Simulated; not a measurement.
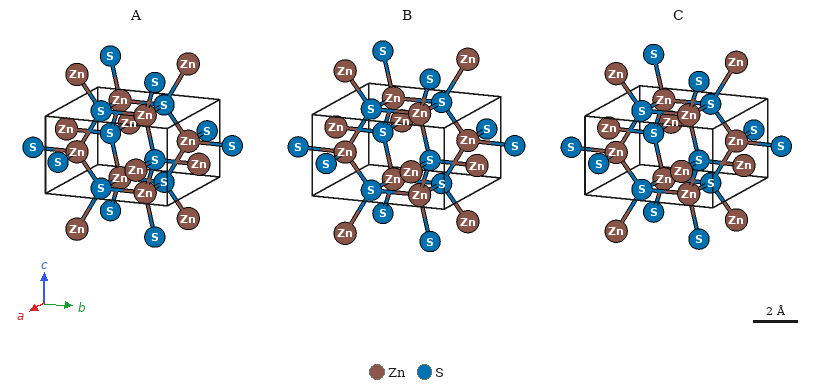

3 geometries from one relaxation of solid ZnS (a generated structure, set up in P4_2/mnm) (coarse preliminary run), in shuffled order. A ball-and-stick model of the cell of the calculation, seen slightly off an axis.

Method: DFT PBE, scalar-relativistic, plane waves, PAW. Set-up: plane-wave cutoff 420 eV; k-point mesh 4 × 4 × 6; occupations gaussian; smearing width 0.1 eV; no spin polarisation; cell and atoms relaxed; force threshold 0.04 eV/Å; at most 70 steps.

Q: Put them in the order of the run, from the start to the converged end.

A: A, C, B. They are steps 0, 1, 4, at +231 meV per atom, +43.1 meV per atom relative to the last. The energy falls by 231 meV per atom in 3 accepted moves (4 points after the start). Largest force component: 0.79 eV/Å at the start, 0.017 eV/Å at the end. The pressure goes from 21.46 to −0.08 GPa. The SCF was repeated once at an unchanged geometry on a basis and grid sized afresh for the cell, which shifted the energy by 2.7 meV per atom at most. The largest moves relative to the cell, 0.055 Å, are those of Zn and S atoms. By element the largest moves are Zn 0.055 Å, S 0.055 Å. Cell: a = b 6.127 → 6.632 Å (+8.2 %), c 3.677 → 3.863 Å (+5.1 %). Volume +23.1 %. Among the contacts that change: S–Zn 2.212 → 2.395 Å, S–Zn 2.198 → 2.331 Å. Bond angles that change, for instance: S–Zn–S 90.0° → 93.7°, Zn–S–Zn 90.0° → 86.3°. The space group stays P4_2/mnm (No. 136).

Timing: the PBE cell relaxation behind this (8 atoms in its input) needed 74 s of wall time on one thread of Arm Neoverse V1, with a peak memory of 0.46 GiB. Command: `dft run input.yaml --threads 1 --pin off --max-ram 2560MiB --backend cpu --events-out ev --progress --plain --runs-dir out`. The host was shared with other jobs. The program was a development build.
